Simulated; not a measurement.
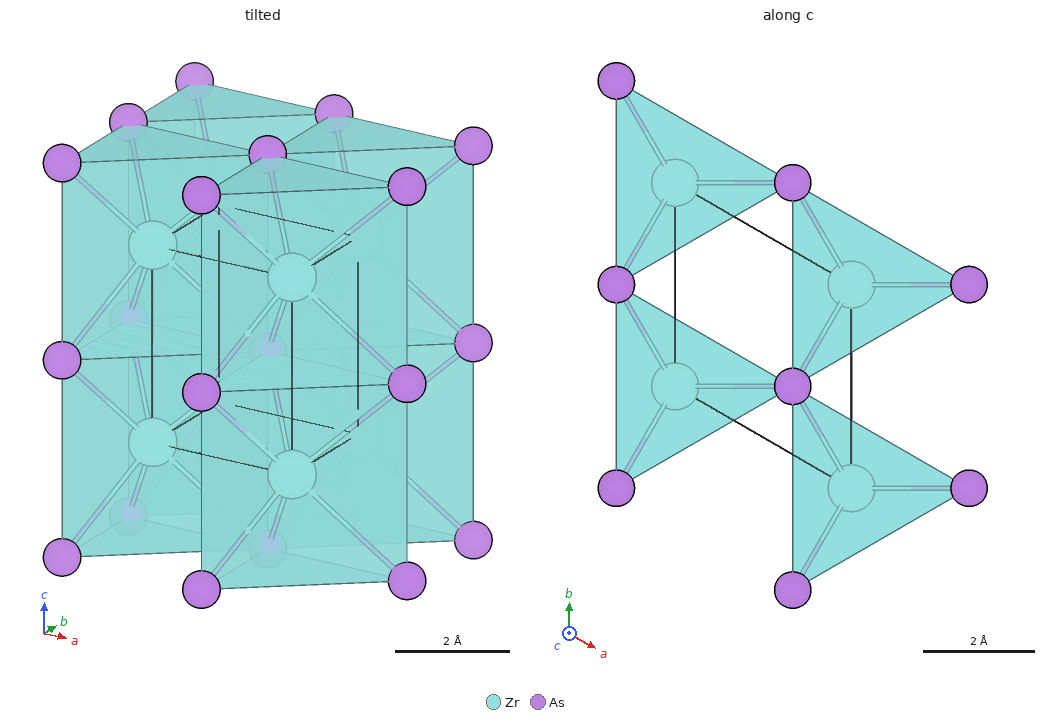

Drawn in the polyhedral manner and seen slightly off an axis and along the c axis. The edges of the conventional unit cell are marked. A few atoms beyond the faces are included.

ZrAs, tungsten carbide (WC) type, space group P-6m2 (No. 187), a = 3.685 Å, b = 3.685 Å, c = 3.536 Å, α = 90.00°, β = 90.00°, γ = 120.00°. Provenance: a structure type filled with these elements by a generator (whether the compound takes this form wasn't checked). Earlier steps of the study, as a rule a relaxation of our own, may have changed the cell and positions, so they can lie some per cent off the listed ones. It went into a calculation with the program.

This one geometry was computed with an electronic-structure code (DFT, plane waves, PAW) at four levels of theory: PBEsol, r2SCAN, LDA and PBE with spin-orbit coupling.

Question: Which level gives the highest pressure at this volume, and what does that say about its equilibrium volume?

Answer: Highest: PBE with spin-orbit coupling (0.0 GPa), which points to the largest equilibrium volume. Lowest, with the smallest volume: LDA (-6.7 GPa). Levels within 0.5 GPa of each other can't be told apart.

Question: How does the band gap change with the level of theory?

Answer: All levels give a metal.

Question: Collect the results in a table.

Answer:
| level | cutoff (eV) | k-mesh of the run's cell | gap (eV) | pressure (GPa) |
| --- | --- | --- | --- | --- |
| PBEsol | 420 | 10×10×10 | metal | -4.1 |
| r2SCAN | 500 | 10×10×10 | metal | -0.5 |
| LDA | 420 | 10×10×10 | metal | -6.7 |
| PBE with spin-orbit coupling | 420 | 10×10×10 | metal | 0.0 |

Gaps are taken on the k-mesh, the band path or extra points of each run.

Wall-clock times with 2 atoms in the input: LDA single point, 3 s; PBEsol single point, 3.1 s; r2SCAN single point, 8.1 s; PBE single point with spin-orbit coupling, 18 s. They ran on 2 threads of Arm Neoverse V2. Launch command: `dft run input.yaml --threads 2 --pin off --max-ram 2662MiB --backend cpu --events-out ev --progress --plain --runs-dir out`. The times give a sense of scale, and aren't a controlled comparison. The hosts were shared, so the times are rough. The program was a development build.
